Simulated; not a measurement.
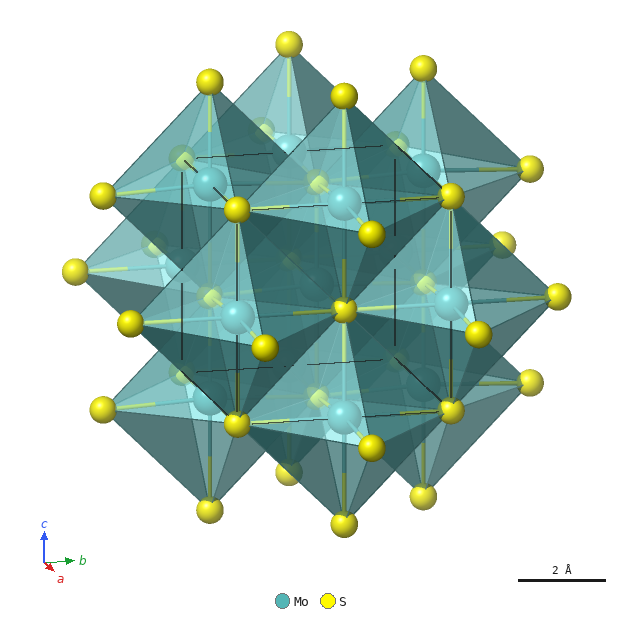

An orthographic polyhedral view of the structure, slightly off an axis. The lines enclose the conventional unit cell; boundary atoms appear with their images. A few atoms beyond the faces are included. Cell: a = 5.09 Å, b = 5.11 Å, c = 5.11 Å, α = 90.00°, β = 90.00°, γ = 90.00°.

Origin of the cell: a structure type filled with these elements by a generator (whether the compound takes this form wasn't checked). The cell was then strained or its atoms displaced on purpose. An electronic-structure calculation with the program was run on it.

Q: State composition, symmetry and coordination.

A: Its composition is MoS. Space group Amm2 (No. 38), lattice base-centred orthorhombic. The cell has 8 atoms, namely 4 Mo, 4 S. The polyhedra are MoS6 octahedra; they share corners and edges. Mo is linked to six S in a distorted octahedral arrangement at about 2.4 to 2.7 Å. Each S atom is coordinated by six Mo in a distorted octahedral arrangement at about 2.4 to 2.7 Å. The bonds build a three-dimensional framework.

The calculation used DFT r2SCAN, scalar-relativistic, plane waves, PAW, with plane-wave cutoff 500 eV, k-points about 0.29 Å⁻¹ apart, Gaussian smearing of 0.05 eV, collinear spins.

Q: Which atoms carry magnetic moments in this run, and how do they order?

A: The state reached is antiferromagnetic. Sizes: Mo 1.9 to 2.0 μB; net moment 0.0 μB in the run's cell of 4 atoms.

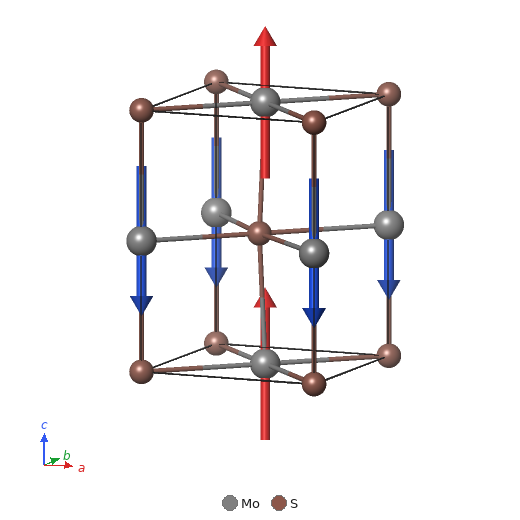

Site moments above 0.25 μB as arrows, small induced ones on non-metal atoms left out (red along the largest or up, blue against, purple across). The run's cell of 4 atoms is drawn in a reduced setting, so axes and origin can differ from the first picture.

Q: Metal or not?

A: No gap: in this calculation bands cross the Fermi level.

Q: Does this geometry sit at a stationary point of the energy?

A: No. The largest force is 0.54 eV/Å. The pressure is 0.3 GPa. The stress isn't hydrostatic: its largest component is 1.7 GPa in size.

Time and hardware: the r2SCAN single point behind this (4 atoms in its input) took 88 s of wall time on 2 threads of Arm Neoverse V2, with a peak memory of 0.97 GiB. The command was `dft run input.yaml --threads 2 --pin off --max-ram 2662MiB --backend cpu --events-out ev --progress --plain --runs-dir out`. The host was shared with other jobs. The program was a development build.
